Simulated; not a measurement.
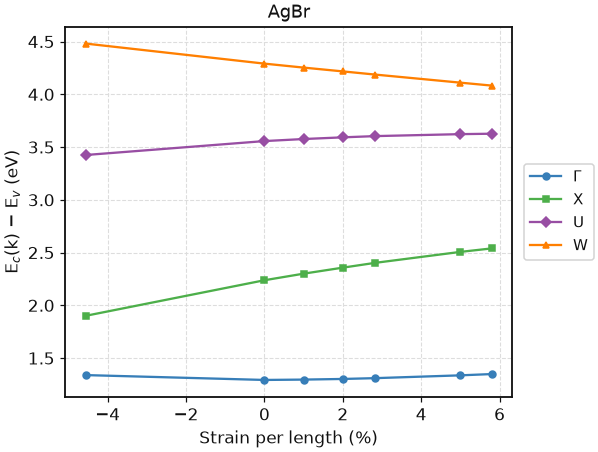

Lowest conduction level at each named k point, counted from the valence-band top at L. The names follow the standardised cell of this lattice; in reduced coordinates of the cell that was run, X is (0.5, 0, 0.5), U is (0.625, 0.25, 0.625), W is (0.5, 0.25, 0.75) and L is (0.5, 0.5, 0.5).

System: rocksalt AgBr, space group Fm-3m (No. 225), 2 atoms in the primitive cell, relaxed with r2SCAN; unstrained, cubic a = 5.785 Å. All lengths are scaled by the strain listed; symmetry fixes the atoms. Points keep the names and reduced coordinates of the unstrained primitive cell. Method: r2SCAN, built-in PAW set, no spin polarisation, no spin-orbit coupling, 8×8×8 k mesh, 500 eV cutoff.

How does each level move from −4.56 % to +5.8 %?

Answer. Γ goes from 1.34 through a minimum of 1.29 eV near 0 % to 1.35 eV, X rises by 0.64 eV, U rises by 0.21 eV and W falls by 0.40 eV.

How fast do the levels move with strain?

Answer. Straight lines through the points have slopes of +61 at X, +19 at U and −38 at W (meV for each 1 % of strain). The points bend away from straight lines by up to 0.03 eV, so these are means over the range. No slope is given for Γ, where the curve bends too much.

Which of these conduction levels is lowest, and does that change?

Answer. The lowest is the one at Γ, over the whole range, so among these points the gap stays indirect.

The values:
| strain | Γ (eV) | X (eV) | U (eV) | W (eV) |
| --- | --- | --- | --- | --- |
| −4.56 % | 1.34 | 1.90 | 3.42 | 4.48 |
| 0 % | 1.29 | 2.24 | 3.56 | 4.29 |
| +1 % | 1.30 | 2.30 | 3.58 | 4.25 |
| +2 % | 1.30 | 2.36 | 3.59 | 4.22 |
| +2.83 % | 1.31 | 2.40 | 3.60 | 4.19 |
| +5 % | 1.34 | 2.51 | 3.62 | 4.11 |
| +5.8 % | 1.35 | 2.54 | 3.63 | 4.08 |

Spin-orbit coupling is left out, which matters for Br. The PAW data sets were made with another functional. LDA, GGA and most meta-GGA functionals understate gaps.

Cost: 7 timed runs behind this (r2SCAN single point; inputs of 2 atoms) took 1.1 to 9.2 s of wall time each (median 2 s), on 2 to 4 threads of Arm Neoverse V2 (where recorded). Launch command of the longest: `dft run input.yaml --threads 2 --pin off --max-ram 2211MiB --backend cpu --events-out ev --progress --plain --runs-dir out`. Some hosts were shared with other jobs. The program was a development build.
